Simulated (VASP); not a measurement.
# HfN: what the fields show

Input file:

```
ALGO = Fast
EDIFF = 1E-6
ENCUT = 520
GGA = PS
ISIF = 2
ISMEAR = 0
LASPH = T
LCHARG = T
LELF = T
LREAL = F
LWAVE = F
NELM = 80
PREC = Accurate
SIGMA = 0.02
```

Launched as:

```sh
cat potpaw_PBE.64/Hf_pv/POTCAR potpaw_PBE.64/N/POTCAR > POTCAR
mpirun -np 1 vasp_std > vasp.out
```

Below, planes, directions and counts refer to the conventional cell (a = 3.43 Å, b = 3.43 Å, c = 3.97 Å, α = 90.00°, β = 90.00°, γ = 120.00°).

Space group P6/mmm; a generated structure, not necessarily the stable one; computed pressure about −3 GPa in this cell.

These are results of VASP, Kohn-Sham DFT of a periodic cell, PBEsol, VASP PAW PBE potentials, recommended, not measurements.

The density is the valence pseudo-density of a PAW calculation; it isn't the true density close to the nuclei.

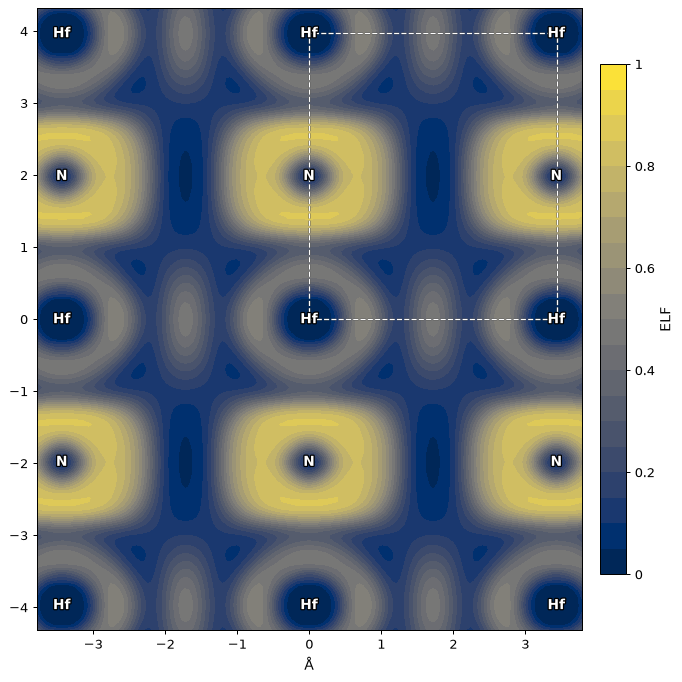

Figure 1. Electron localisation function on the (010) plane of the conventional cell.

Interpret the plot.

Answer. The plane passes through Hf and N nuclei.
Hf–N (1.98 Å): the ELF peaks at about 0.85 in the valence shell of N, 0.6 Å from its nucleus, and is about 0.35 at the midpoint.
The features right at Hf lie inside the PAW spheres, where the map follows smoothed inner orbitals and isn't to be read closely.

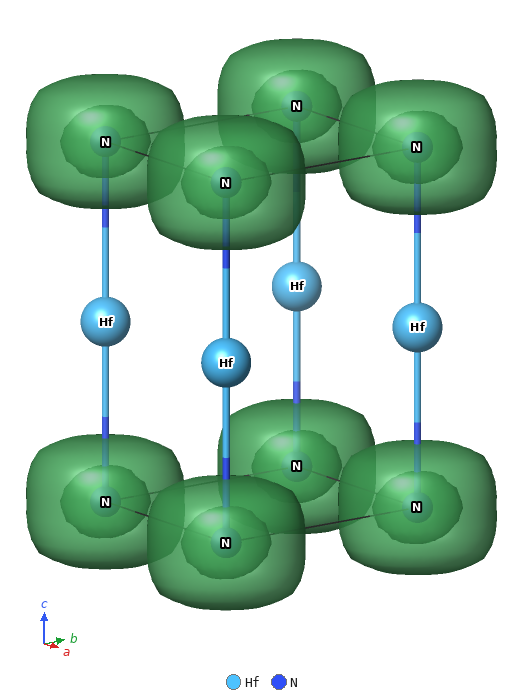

Figure 2. Isosurface of the ELF at 0.75 (green), seen slightly off an axis. Core shells and regions of very low density are left out. Sticks mark near contacts.

Identify the bonds, lone pairs and shells in this picture.

Answer. At this value the surface marks out one region wrapped around N (its valence shell), counted in one cell of 2 atoms. Regions shared between cells count once.

Time and hardware: the VASP run behind this (2 atoms in its input) needed 18 s of wall time on one MPI rank of AMD EPYC 9R45 (Zen 5). The host was shared, so the time is rough.
